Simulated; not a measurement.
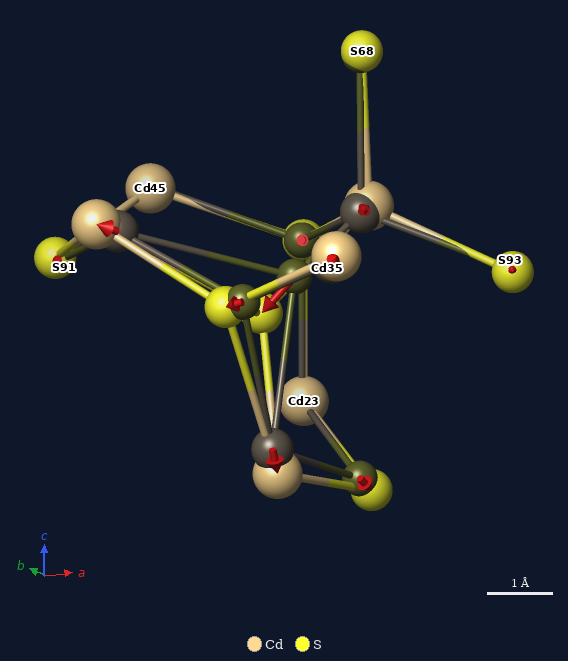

This is a relaxation of a defect cell of composition Cd48S49 (cell charge −1). The starting structure is drawn faded, the final one solid; red arrows show the displacements, at their true length.

The picture is a ball-and-stick view of the atoms within 4.2 Å of the atom that moves most (axes of the cell of the calculation (origin shifted)), seen slightly off an axis.

All numbers below come from an electronic-structure code, DFT, PBEsol, PAW, plane waves. Settings: plane-wave cutoff 420 eV; k-point mesh 1 × 1 × 1; mesh shifted by (0.25, 0.25, 0.25); collinear spin; atoms relaxed in a fixed cell; force threshold 0.03 eV/Å; at most 80 steps.

**Atoms of which element are displaced furthest, and by how much?**

Sulfur: up to 0.77 Å, against 0.44 Å for cadmium.

**Describe the change and its energy.**

The atom that moves furthest is an S atom (0.77 Å along [−3 1 −3]). By element the largest moves are S 0.77 Å, Cd 0.44 Å. The cell doesn't change. Among the contacts that change: Cd–S 1.596 → 2.483 Å, Cd–S 1.964 → 2.493 Å, Cd–S 2.810 → 3.159 Å, Cd–S 2.763 → 2.544 Å. Bond angles that change, for instance: Cd–S–S 137.5° → 117.0°, Cd–S–S 66.9° → 85.2°, Cd–S–S 106.5° → 117.0°. The energy falls by 12.962 eV per cell of the calculation in 8 accepted moves (10 points after the start). The largest force component goes from 36 to 0.0033 eV/Å. The line search rejected the trial steps at points 6, 8 of the run, counted from 0. The forces were under the threshold at step 7 (counted from 0), but the run went on from there. The program noted that the starting moments weren't kept. The run took 50 s on 1 × NVIDIA GB300 Max-Q with 8 threads of Arm Neoverse-V2, peak memory 2.9 GiB.

Limits of the set-up: the cell is charged, on a uniform background, and energies carry no finite-size correction.
